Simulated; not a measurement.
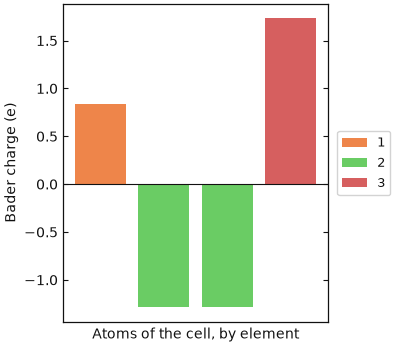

Bader charges of the atoms (positive: electrons lost).

Calculation on NaScSe2, space group R-3m, 4 atoms in the cell, NaFeO2 type; a = 7.32 Å, b = 7.32 Å, c = 7.32 Å, α = 31.21°, β = 31.21°, γ = 31.21°.

DFT PBE, scalar-relativistic, plane waves, PAW, no spin polarisation, 10×10×10 k mesh, 420 eV cutoff.

**Which number is which element?**

1 is Na; 2 is Se; 3 is Sc. The Bader charges are Sc +1.74 e, Na +0.84 e and Se −1.29 e.

Time and hardware: the PBE single point behind this (4 atoms in its input) took 52 s (wall time) on 2 threads of Arm Neoverse V2, with a peak memory of 0.96 GiB. The host was shared with other jobs. The program was a development build.
